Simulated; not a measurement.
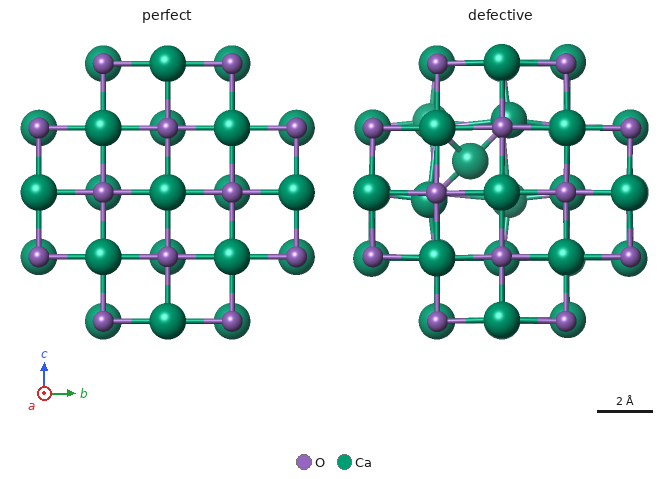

Left: perfect CaO. Right: the same region with one point defect, after relaxing the atoms in a supercell of 64 sites. Style: ball-and-stick. Shown: the atoms within 6.0 Å of one point, in a slice 5.0 Å thick across the line of sight, along the a axis.

Computed with an electronic-structure code, DFT, PBEsol, PAW, plane waves. Settings: plane-wave cutoff 420 eV; k-point mesh 1 × 1 × 1; mesh shifted by (0.25, 0.25, 0.25); no spin polarisation. Fermi-Dirac smearing of 0.01 eV. A uniform background neutralises the charged cell. The axes drawn are those of the host's conventional cell.

Question: What kind of defect was made?

Answer: An oxygen atom is replaced by calcium.

The charge state of the cell is +2.

Question: What does the relaxation do around it?

Answer: In the host the O atom has 6 Ca at 2.38 Å; the Ca atom ends with 3 O at 2.10 Å. Of the host's atoms, a calcium atom moves furthest from its site, by 0.48 Å. The Ca atom itself moves about 2.01 Å from where it was put, the exact value depending on how a shift of the host is counted.

Limits of the set-up: the cell is charged, on a uniform background, and energies carry no finite-size correction.

Run time: the PBEsol relaxation behind this (64 atoms in its input) needed 10 s on one NVIDIA GB200 GPU, with 8 threads of Arm Neoverse V2. The command was `dft run in.yaml --threads 8 --pin off --max-ram 118750MiB --runs-dir r --events-out ev --progress --plain --backend cuda --devices 0, --max-vram 170GiB`. The machine was shared with other jobs. The program was a development build.
